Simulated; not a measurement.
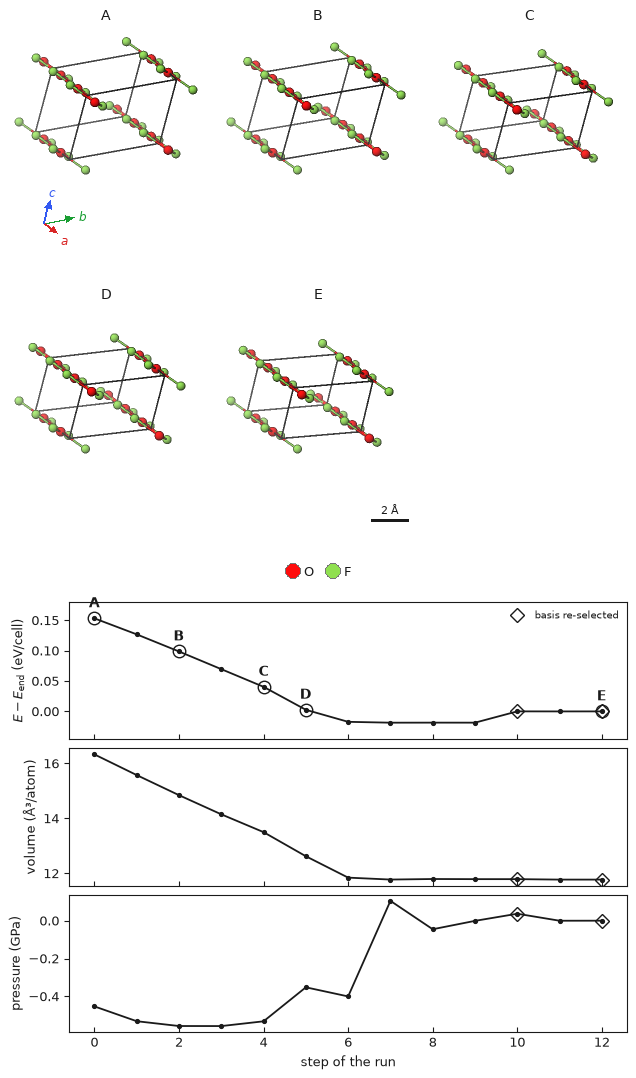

Frames of a relaxation of solid OF$_{2}$ (built on the SiS2-72 type type), marked on the history of the run. A ball-and-stick model of the reduced cell, seen from a free direction. Lengths and directions refer to the drawn axes.

The calculation used an electronic-structure code, DFT, r2SCAN+rVV10, plane waves, PAW. Set-up: plane-wave cutoff 500 eV; k-point mesh 6 × 6 × 6; occupations fermi dirac; smearing width 0.03 eV; no spin polarisation; cell and atoms relaxed; force threshold 0.01 eV/Å; at most 120 steps.

What happens along the run?

The largest moves relative to the cell, 0.10 Å, are those of F atoms. O stays in place. Cell: a 4.949 → 4.935 Å (−0.3 %), b = c 5.159 → 4.526 Å (−12.3 %), α 64.6° → 68.1°, β 61.3° → 57.0°, γ 61.3° → 57.0°. Volume −27.9 %. The space group stays Cmmm (No. 65). Over 10 accepted moves (12 points after the start) the energy falls by 0.153 eV per cell of the calculation. The largest force component goes from 0.062 to 0.00019 eV/Å. The pressure goes from −0.45 to 0.00 GPa. The SCF was repeated twice at an unchanged geometry on a basis and grid sized afresh for the cell, which shifted the energy by 18.6 meV per cell of the calculation at most. Cost: 2.1 min on 2 threads of Arm Neoverse V2, on a shared host, peak memory 0.85 GiB. Energy changes below include the shifts from bases selected anew. From step 0 to 2: F atoms move most (0.05 Å), volume −9.1 %, energy −54.6 meV per cell of the calculation. From step 2 to 4: F atoms move most (0.03 Å), volume −9.1 %, energy −58.2 meV per cell of the calculation. From step 4 to 5: volume −6.5 %, energy −37.8 meV per cell of the calculation. From step 5 to 12: volume −6.7 %, energy −2.6 meV per cell of the calculation.
